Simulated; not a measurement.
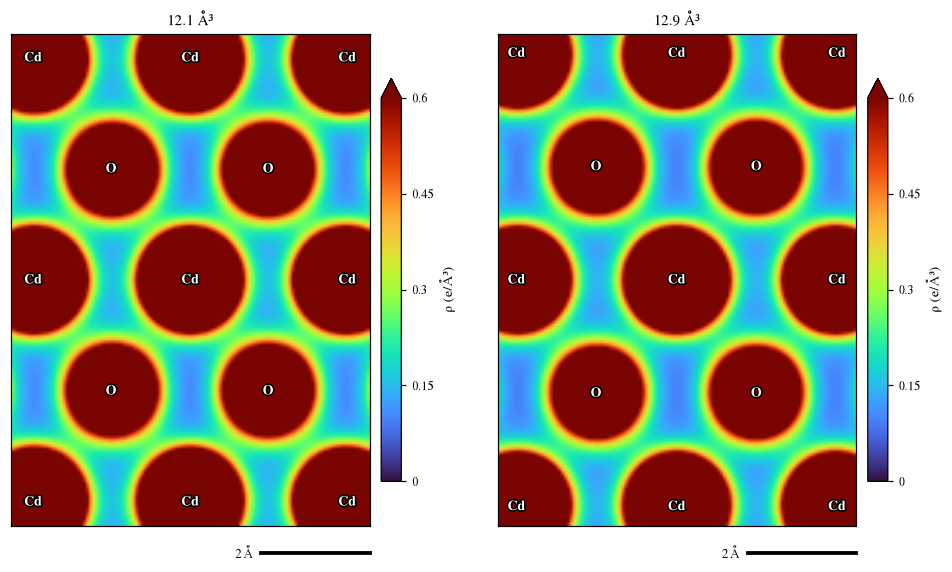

CdO. The valence pseudo-density of cells scaled evenly to different volumes (given per atom above each panel), on the (110) plane of each (indices in the axes of the cell below), at one length scale and on one colour scale.

Level of theory: DFT, PBE, PAW with the program's default frozen-core files, scalar-relativistic.

The density is the valence pseudo-density of a PAW calculation; it isn't the true density close to the nuclei.

The largest cell:

```yaml
crystal:
  lattice:
    - [2.95196, 0.00000, 0.00000]
    - [0.00000, 2.95196, 0.00000]
    - [0.00000, 0.00000, 2.95196]
  atoms:
    - { symbol: Cd, position: [0.00000, 0.00000, 0.00000] }
    - { symbol: O, position: [0.50000, 0.50000, 0.50000] }
```

| volume (Å³/atom) | Cd–O contact in the plane (Å) | ρ at its midpoint (e/Å³) | pressure (GPa) | 
| --- | --- | --- | --- |
| 12.11 | 2.505 | 0.260 | 5.8 | 
| 12.36 | 2.523 | ? | ? | 
| 12.86 | 2.556 | 0.233 | −2.4 | 

**Estimate the missing row, and compare with the calculation.**

Over the known rows ln ρ falls by 2.15 per Å of Cd–O distance (the line through the two), which gives 0.250 e/Å³ at 2.523 Å; the calculation gives 0.251 e/Å³. For the pressure, a straight line in volume between the neighbouring rows gives 3.1 GPa; the calculation gives 2.7, lower because pressure rises ever faster on compression.

Cost: 3 timed runs behind this (inputs of 2 atoms) needed 2.9 to 3 s of wall time each, on one thread of Arm Neoverse V2. Launch command: `dft run input.yaml --threads 1 --pin off --max-ram 2048MiB --backend cpu --events-out ev --progress --plain --runs-dir out`. The hosts were shared, so the times are rough. The program was a development build.
